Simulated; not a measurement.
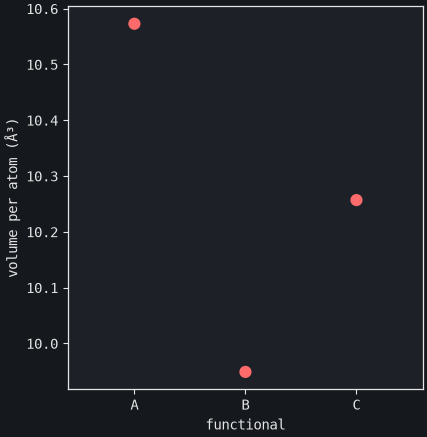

The picture above shows the volume per atom by functional for HfSiO₄. The labels are replaced by letters. In alphabetical order the cases are: PBE; PBEsol; r2SCAN.

How it was computed, with an electronic-structure code: relaxed lattice of one prototype by several density functionals, zero stress, symmetry kept, spin-unpolarised plane waves.

- prototype: tetragonal host
- atoms in cell: 6
- periodic directions: 3

Which letter stands for which functional?

A: PBE (10.6 Å³); B: PBEsol (9.9 Å³); C: r2SCAN (10.3 Å³).

Run times: 3 timed runs behind this (inputs of 6 atoms) took 29 to 85 s of wall time each, on 2 threads of AMD EPYC 7R13 (Zen 3). The machines were shared, and the program was a development build.
